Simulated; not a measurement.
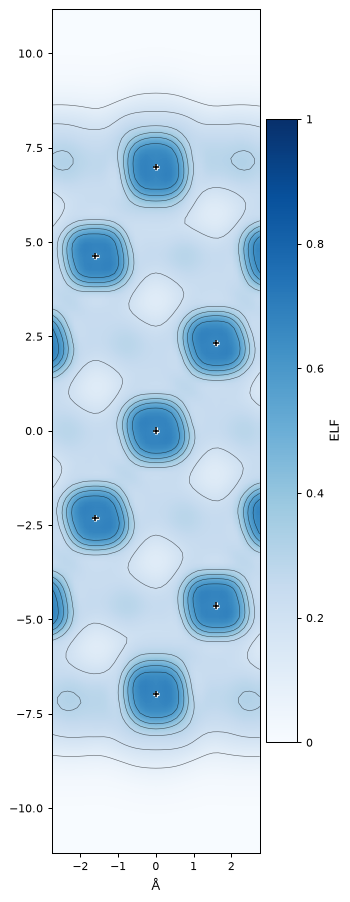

The ELF on a plane through atoms (crosses mark nuclei in the plane).

These are results of an electronic-structure code, DFT PBE, scalar-relativistic, plane waves, PAW, not measurements.

Candidates:
A. EuGa$_{4}$, a = 4.43 Å, b = 4.43 Å, c = 10.64 Å, α = 90.00°, β = 90.00°, γ = 90.00°. Space group I4/mmm; a generated structure, not necessarily the stable one; no Hubbard U on the f states and no spin–orbit coupling; spin-polarised.
B. Pt (slab), a = 2.77 Å, b = 2.77 Å, c = 28.59 Å, α = 90.00°, β = 90.00°, γ = 60.00°. 

Q: Which candidate gave the map?

A: Candidate B: Pt on the (11̄0) plane of the calculation cell, a cut from vacuum to vacuum, which holds Pt. Pt–Pt (2.82 Å): the ELF is about 0.30 at the midpoint; no localised pair shows between them.

Wall times: PBE relaxation (7 atoms), 21 s on 8 threads; PBE cell relaxation (5 atoms), 3.1 min on 4 threads. They ran on Arm Neoverse V2. This isn't a like-for-like benchmark. The hosts were shared, so the times are rough. The program was a development build.
